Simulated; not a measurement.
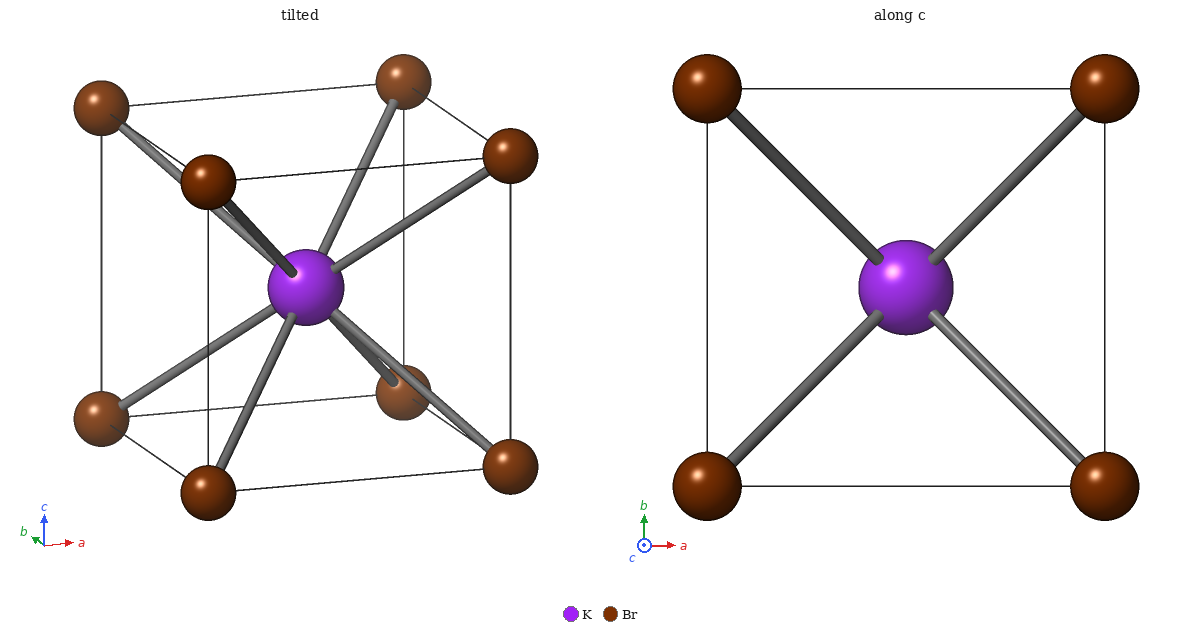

Crystal structure, ball-and-stick style, seen slightly off an axis and along the c axis. The frame is the simulation cell; atoms at its boundary are shown with their periodic copies.

This input was run:
```yaml
crystal:
  lattice:
    - [4.0382600546, 0.0, 0.0]
    - [0.0, 4.0382600546, 0.0]
    - [0.0, 0.0, 4.0397343728]
  atoms:
    - { symbol: K, position: [0.5, 0.5, 0.5] }
    - { symbol: Br, position: [0.0, 0.0, 0.0] }
basis:
  ecutwfc: 420
kpoints:
  mp_grid: { grid: [6, 6, 6] }
hamiltonian:
  xc: pbe
scf:
  occupations: { method: fixed }
output:
  eigenvalues: true
phonons:
  method: dfpt
  dielectric: true
  rigid_motions: translations
  eigenvectors: true
  qmesh: [2, 2, 2]
  temperatures: { t_max: 1000, t_step: 100 }
  qpath:
    path:
      - [[0.0, 0.0, 0.0], [0.0, 0.5, 0.0], [0.5, 0.5, 0.0], [0.0, 0.0, 0.0], [0.0, 0.0, 0.5], [0.0, 0.5, 0.5], [0.5, 0.5, 0.5], [0.0, 0.0, 0.5]]
      - [[0.0, 0.5, 0.0], [0.0, 0.5, 0.5]]
      - [[0.5, 0.5, 0.0], [0.5, 0.5, 0.5]]
    npoints: 8
```
Run as:
```sh
dft run input.yaml --threads 1 --pin off --max-ram 2560MiB --backend cpu --events-out ev --progress --plain --runs-dir out
```

Electronic-structure method: DFT PBE, scalar-relativistic, plane waves, PAW. Parameters: wavefunction cutoff 420 eV, k-mesh 6×6×6, no spin polarisation.

Is it conducting or gapped at this level?

An insulator at this level, with a gap of 3.87 eV on the k-mesh (the true edges may lie between mesh points, so the gap can be somewhat smaller).

What is the mean of the ε∞ tensor's diagonal?

ε∞ averages 2.8.

Origin of the cell: a structure type filled with these elements by a generator (whether the compound takes this form wasn't checked). Earlier steps of the study may have refined or changed the cell and positions. An electronic-structure calculation with the program was run on it.

Time and hardware: the PBE phonon run behind this took 2.5 min (wall time) on one thread of Arm Neoverse V1, with a peak memory of 0.52 GiB. The host was shared, so the time is rough. The program was a development build.
